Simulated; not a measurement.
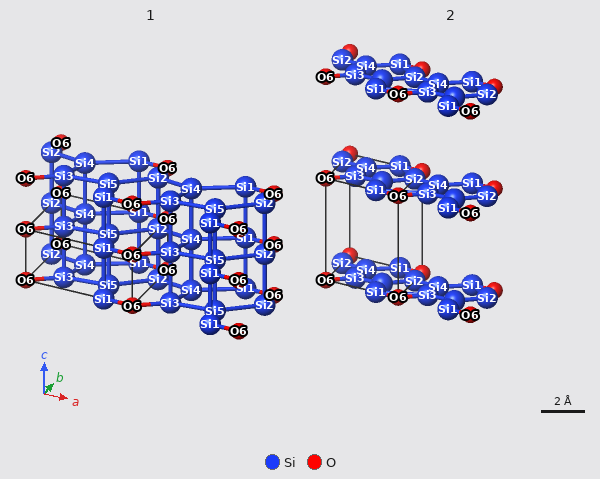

Two geometries of a crystal of Si₅O (a generated structure, set up in P-62m) (coarse preliminary run), drawn at one scale. One is the start of a relaxation, the other its converged end. A ball-and-stick model of the cell of the calculation, repeated 2 × 1 × 2 with one cell outlined, seen slightly off an axis.

Method: DFT PBE, scalar-relativistic, plane waves, PAW. (plane-wave cutoff 420 eV; k-point mesh 6 × 6 × 4; occupations gaussian; smearing width 0.1 eV; no spin polarisation; cell and atoms relaxed; force threshold 0.04 eV/Å; at most 70 steps)

**Which geometry has the lower energy?**

Structure 1 is the relaxed one. After 25 accepted moves (28 points after the start) the energy has fallen by 7546 meV per atom. The largest force component goes from 14 to 0.0095 eV/Å. The pressure goes from 205.39 to 0.08 GPa. The line search rejected the trial step at point 24 of the run, counted from 0. At 2 points the geometry stayed and the basis and grid were re-selected for the new cell (energy shift of 151 meV per atom at most each time). The largest moves relative to the cell, 0.27 Å, are those of Si1, Si2 and Si3. Si3 goes along [−1 −1 0]. O stays in place. The volume changes by +8.4 %, with a = b 4.683 → 6.897 Å (+47.3 %), c 4.909 → 2.453 Å (−50.0 %). Among the contacts that change: Si1–Si1 4.909 → 2.453 Å, Si1–Si2 2.816 → 4.420 Å, Si1–Si4 3.062 → 4.392 Å, Si4–Si5 2.704 → 3.982 Å. Among the angles between lasting bonds that change: Si4–Si2–Si5 112.5° → 102.6°, Si4–Si2–O6 123.8° → 128.7°. The space group stays P-62m (No. 189). Cost: 3.8 min on 1 thread of Intel(R) Xeon(R) Processor @ 2.50GHz (Skylake/Cascade Lake), on a shared host, peak memory 0.36 GiB.
